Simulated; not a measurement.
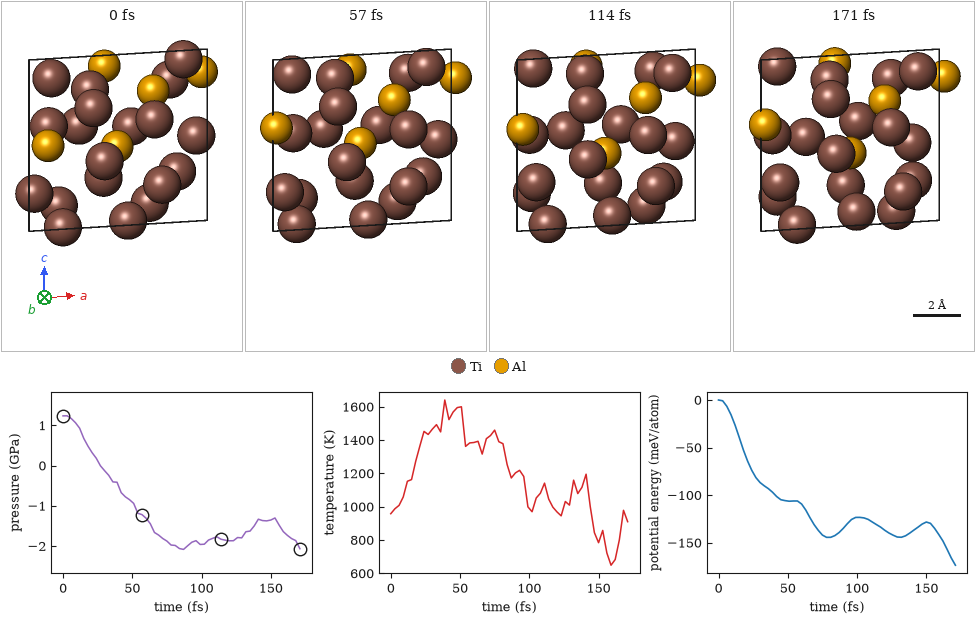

A Born-Oppenheimer molecular dynamics run of an amorphous cell of composition Ti19Al5 (24 atoms in the cell), 171 fs long. It starts from the last geometry of an earlier run, with fresh velocities. Frames and the history of the run. The picture is a spheres-only view of the simulation cell, seen along the b axis.

Theory: DFT PBE, scalar-relativistic, plane waves, PAW. Run with plane-wave cutoff 420 eV; k-point mesh 1 × 1 × 1; Fermi-Dirac smearing 0.0862 eV; volume 1.05 times that of the reference cell; set temperature 1000 K; time step 3 fs.

Input file:
```yaml
crystal:
  lattice:
    - [7.766553, -0.128644, 0.232017]
    - [-0.128644, 7.669709, 0.030364]
    - [0.232017, 0.030364, 7.436665]
  atoms:
    - { symbol: Ti, position: [0.8301390105, 0.4315902392, 0.2967750565] }
    - { symbol: Ti, position: [0.4242592407, 0.195773571, 0.3822724159] }
    - { symbol: Ti, position: [0.7888339895, 0.9606545815, 0.8363092307] }
    - { symbol: Ti, position: [0.3617118608, 0.2094864928, 0.6960516855] }
    - { symbol: Ti, position: [0.1673931053, 0.7266687647, 0.1402222736] }
    - { symbol: Ti, position: [0.0301878223, 0.126195761, 0.2176064081] }
    - { symbol: Ti, position: [0.5555955358, 0.2385795688, 0.0268418143] }
    - { symbol: Ti, position: [0.1901359289, 0.3734185519, 0.0111896641] }
    - { symbol: Ti, position: [0.8656754566, 0.2890222532, 0.9493042657] }
    - { symbol: Ti, position: [0.9376978678, 0.7151523461, 0.499390382] }
    - { symbol: Ti, position: [0.2812053386, 0.8099571063, 0.5989140912] }
    - { symbol: Ti, position: [0.5733497118, 0.8778794421, 0.5757880811] }
    - { symbol: Ti, position: [0.1258579692, 0.9711867757, 0.8855138137] }
    - { symbol: Ti, position: [0.4178908672, 0.8595441221, 0.286099655] }
    - { symbol: Ti, position: [0.7467892676, 0.0041563505, 0.2245189293] }
    - { symbol: Ti, position: [0.1113916051, 0.4671781268, 0.606012677] }
    - { symbol: Ti, position: [0.7034521408, 0.2246339046, 0.6086297192] }
    - { symbol: Ti, position: [0.3417929895, 0.5817271409, 0.8067619854] }
    - { symbol: Ti, position: [0.6766755697, 0.6336023323, 0.1234022835] }
    - { symbol: Al, position: [0.4939188381, 0.5373594657, 0.4638115558] }
    - { symbol: Al, position: [0.9669804191, 0.6659710628, 0.8695990062] }
    - { symbol: Al, position: [0.107190031, 0.0608075899, 0.4930401081] }
    - { symbol: Al, position: [0.6961369713, 0.5470241054, 0.7764839857] }
    - { symbol: Al, position: [0.4218960647, 0.8978144549, 0.938093524] }
  symmetry: { detect: false }
basis:
  ecutwfc: 420
  xc_grid: 1
kpoints:
  mp_grid: { grid: [1, 1, 1], shift: [0.25, 0.25, 0.25] }
hamiltonian:
  xc: pbe
scf:
  occupations: { method: fermi_dirac, width: 0.0862 }
  lower_state_search: "off"
  convergence: { dr2_threshold: 1.0e-05 }
output:
  forces: true
  stress: true
md:
  timestep: 3.0
  n_steps: 57
  ensemble: nvt_langevin
  friction: 0.015
  temperature: 1000.0
  initial_velocities: maxwell_boltzmann
  seed: 3862
```

Run as
```bash
dft run input.yaml --threads 2 --pin off --max-ram 5120MiB --backend cpu --events-out ev --progress --plain --runs-dir out
```

**What do the frames and curves show?**

Root-mean-square distances from the starting positions over the second half, with the common drift of all atoms taken out: Al 0.62 Å, Ti 0.61 Å. Against the typical shortest distance between atoms in the first frame, about 2.4 Å these are large excursions, but over 171 fs one can't yet tell strong vibration from the start of diffusion. Over the second half the temperature averages 993 K (spread ±157 K). The temperature is still falling (1442 K in the second quarter, 913 K in the last), so the run isn't equilibrated. The potential energy in the second half lies on average 137 meV per atom below the first frame. The first frame is far from relaxed (forces up to 4.0 eV/Å), so much of the motion is the structure settling. The mean pressure there is −1.7 GPa.

Limits of the set-up: the k-point mesh may be coarse for a cell with partly filled bands; the periodic images lie only 7.4 Å apart, so the values are limited by the cell's size.

Cost: the PBE dynamics run behind this (24 atoms in its input) took 6.8 min on 2 threads of Intel Xeon at 2.5 GHz (Skylake/Cascade Lake), with a peak memory of 0.72 GiB. The host was shared, and the program was a development build.
